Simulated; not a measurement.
System: InB5As6.

The calculation's input:

```
crystal:
  lattice:
    - [-5.008827, -4.952071, 0.028926]
    - [-0.028754, 4.951899, 5.008357]
    - [-5.023884, 4.996052, -5.023756]
  atoms:
    - { symbol: B, position: [0.4970682676, 0.9927375114, 0.9879412618] }
    - { symbol: B, position: [0.8314190764, 0.1661527923, 0.6677994546] }
    - { symbol: B, position: [0.334591498, 0.1660137377, 0.6675842523] }
    - { symbol: B, position: [0.1708204301, 0.3436126788, 0.3404278906] }
    - { symbol: B, position: [0.496362091, 0.501243012, 0.9871018154] }
    - { symbol: B, position: [0.0048119621, 0.5004898452, 0.9879834033] }
    - { symbol: B, position: [0.8315729422, 0.6629702421, 0.6675890615] }
    - { symbol: B, position: [0.3328743647, 0.6646894327, 0.6675242775] }
    - { symbol: B, position: [0.6541080119, 0.8267091218, 0.3404626692] }
    - { symbol: B, position: [0.1732012178, 0.8242697803, 0.3397526284] }
    - { symbol: As, position: [0.3600817811, 0.1792546542, 0.9077890322] }
    - { symbol: As, position: [0.8179599625, 0.1796002978, 0.9077771615] }
    - { symbol: As, position: [0.665179508, 0.3323721249, 0.6054072348] }
    - { symbol: As, position: [0.1697133556, 0.3405464862, 0.5864157112] }
    - { symbol: As, position: [0.4771936585, 0.5204000354, 0.2330147984] }
    - { symbol: As, position: [0.0356915751, 0.5166396488, 0.233842008] }
    - { symbol: As, position: [0.3321900596, 0.6653792289, 0.9023111957] }
    - { symbol: As, position: [0.8183119869, 0.6374479463, 0.9077924387] }
    - { symbol: As, position: [0.6570608351, 0.8278549925, 0.5864533607] }
    - { symbol: As, position: [0.1704228843, 0.8271433692, 0.5858922301] }
    - { symbol: As, position: [0.4808192336, 0.9615375373, 0.233815792] }
    - { symbol: As, position: [0.999216544, 0.9984080646, 0.3027046403] }
    - { symbol: In, position: [0.9995028791, 0.9980550342, 0.0228016108] }
    - { symbol: In, position: [0.663993853, 0.3332160783, 0.3249713201] }
basis:
  ecutwfc: 420
kpoints:
  mp_grid: { grid: [6, 6, 4] }
hamiltonian:
  xc: pbesol
scf:
  occupations: { method: gaussian, width: 0.02 }
  n_extra_bands: 12
output:
  forces: true
  stress: true
  eigenvalues: true
  populations: true
  dos:
    method: { smearing: { sigma: 0.1, scheme: gaussian } }
    projected: true
    de: 0.02
  write_density: true
  write_potential: true
  elf: true
  volumetric_format: npy
```

Command:

```sh
dft run input.yaml --threads 4 --pin off --max-ram 9216MiB --backend cpu --events-out ev --progress --plain --runs-dir out
```

Below, planes, directions and counts refer to the conventional cell (a = 12.15 Å, b = 7.12 Å, c = 8.69 Å, α = 90.00°, β = 90.30°, γ = 90.00°).

Space group Cm (the run itself found P1); a generated structure, not necessarily the stable one.

Theory: DFT PBEsol, scalar-relativistic, plane waves, PAW.

Question: What will maps of the valence pseudo-density and electron localisation function show?

Answer: In–As (2.43 Å): the density is about 0.58 e/Å³ at the midpoint; the ELF peaks at about 0.75 between the atoms.
B–As (2.10 Å): the density is about 0.74 e/Å³ at the midpoint; the ELF peaks at about 0.90 between the atoms; a covalent bond.
B–As (2.11 Å): ρ is about 0.73 e/Å³ halfway; the ELF peaks at about 0.90 between the atoms (localised, covalent bonding).
B–As (2.20 Å): ρ at the midpoint is about 0.65 e/Å³; the ELF peaks at about 0.90 between the atoms: localised, covalent bonding.

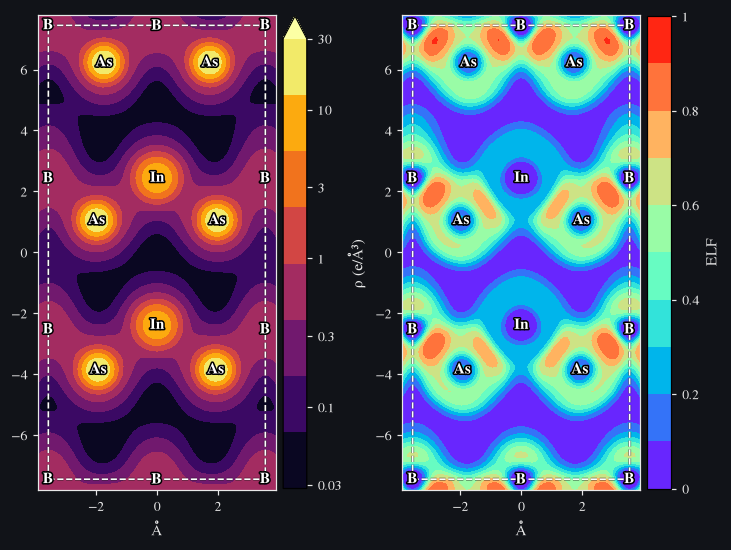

Computed valence pseudo-density and electron localisation function on the (101̄) plane of the conventional cell, in this order. 

The PBEsol single point behind this (24 atoms in its input) took 3.4 min of wall time on 4 threads of Arm Neoverse V1, with a peak memory of 2.9 GiB. The host was shared with other jobs. The program was a development build.
